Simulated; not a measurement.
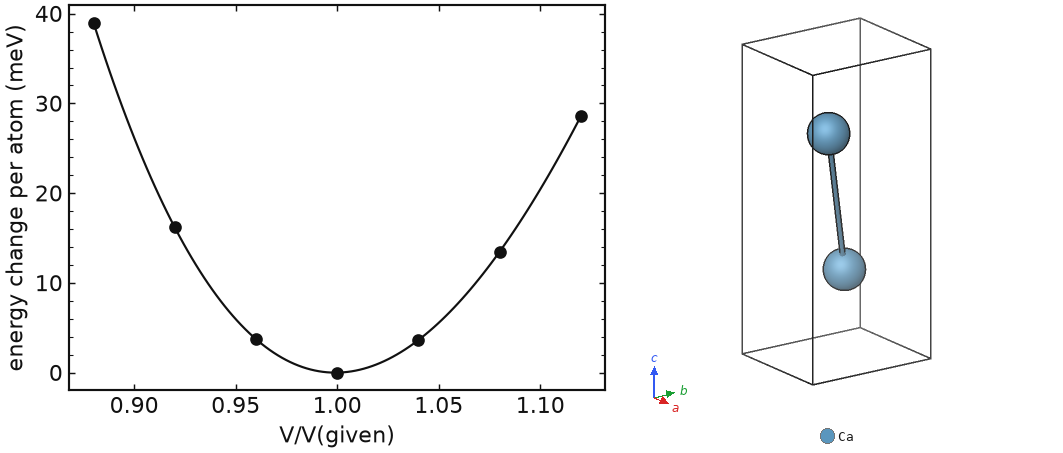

The picture above shows the energy change per atom against V/V(given) for Ca, space group P6_3/mmc (No. 194). The conventional cell is drawn beside the plot.

Structure:
```xyz
2
Lattice="3.8541 0.0000 0.0000 -1.9271 3.3378 0.0000 0.0000 0.0000 6.3473" Properties=species:S:1:pos:R:3 pbc="T T T"
Ca    0.0000    2.2252    1.5868
Ca    1.9271    1.1126    4.7605
```

How it was computed, with an electronic-structure code: plane-wave DFT, scalar-relativistic PAW made under PBE with cores redone for the functional, no dispersion; the given relaxed cell is scaled uniformly, energy at zero smearing counts from the unscaled cell, pressure at the given Fermi-Dirac smearing is positive in compression. Level: PBEsol, no spin polarisation.

- wave cutoff: 420 eV
- smearing width: 0.1 eV
- k mesh: 11×11×6

V(given) is 40.83 Å³/atom.

From this curve and the settings, what does the calculation give for the pressure at the same points?

The pressure falls from 2.81 GPa at V/V(given) 0.88 to −1.69 GPa at 1.12, and changes sign near 1.00.

| V/V(given) | pressure (GPa) |
| --- | --- |
| 0.88 | 2.81 |
| 0.92 | 1.71 |
| 0.96 | 0.78 |
| 1.00 | 0.00 |
| 1.04 | −0.66 |
| 1.08 | −1.22 |
| 1.12 | −1.69 |

Time and hardware: 7 timed runs behind this (PBEsol equation of state; inputs of 2 atoms) needed 1.5 to 3 s of wall time each (median 2.2 s), on 2 threads of Intel Xeon Platinum 8259CL (Skylake/Cascade Lake). The hosts were shared, so the times are rough. The program was a development build.
